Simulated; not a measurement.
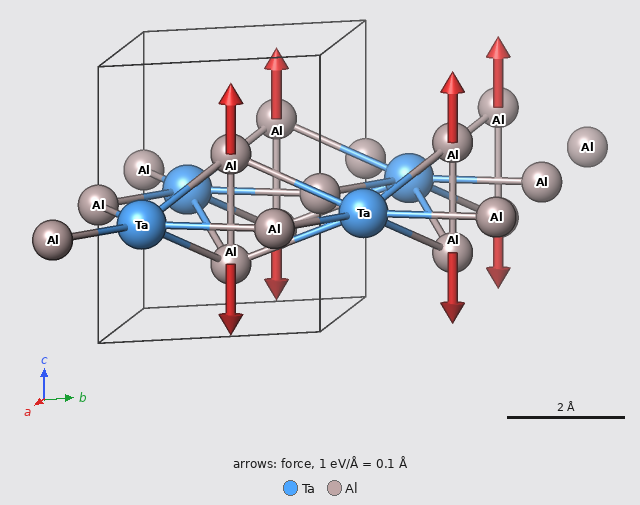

Starting geometry of a crystal of TaAl₃ (a generated structure, set up in P-6m2) (coarse preliminary run) with the computed forces as red arrows. Style: ball-and-stick. Shown: the cell of the calculation, repeated 2 × 2 × 1 with one cell outlined, slightly off an axis.

Method: DFT PBE, scalar-relativistic, plane waves, PAW. Set-up: plane-wave cutoff 420 eV; k-point mesh 6 × 6 × 4; occupations gaussian; smearing width 0.1 eV; no spin polarisation; cell and atoms relaxed; force threshold 0.04 eV/Å; at most 70 steps.

### What follows when this structure is relaxed?

It isn't relaxed: the largest force vector, on Al atoms, is 12.45 eV/Å. The atoms end up moving mostly along the starting forces (cosine between the two patterns 1.00). Over 6 accepted moves (8 points after the start) the energy falls by 1395 meV per atom. The largest force component goes from 12 to 0.0073 eV/Å. The pressure goes from 56.88 to −0.11 GPa. At 2 points the geometry stayed and the basis and grid were re-selected for the new cell (energy shift of 7.4 meV per atom at most each time). The largest moves relative to the cell, 0.28 Å, are those of Al atoms. Ta stays in place. Cell: a = b 4.020 → 4.481 Å (+11.5 %), c 4.803 → 5.240 Å (+9.1 %). Volume +35.6 %. Some distances before and after: Al–Al 1.913 → 2.653 Å, Al–Ta 2.510 → 2.907 Å, Al–Al 2.890 → 2.587 Å, Al–Ta 2.321 → 2.587 Å. Among the angles between lasting bonds that change: Ta–Al–Ta 106.4° → 100.8°, Ta–Al–Al 67.6° → 62.9°. The space group stays P-6m2 (No. 187). The run took 20 s on 1 thread of Intel(R) Xeon(R) Processor @ 2.70GHz (shared host), peak memory 0.39 GiB.
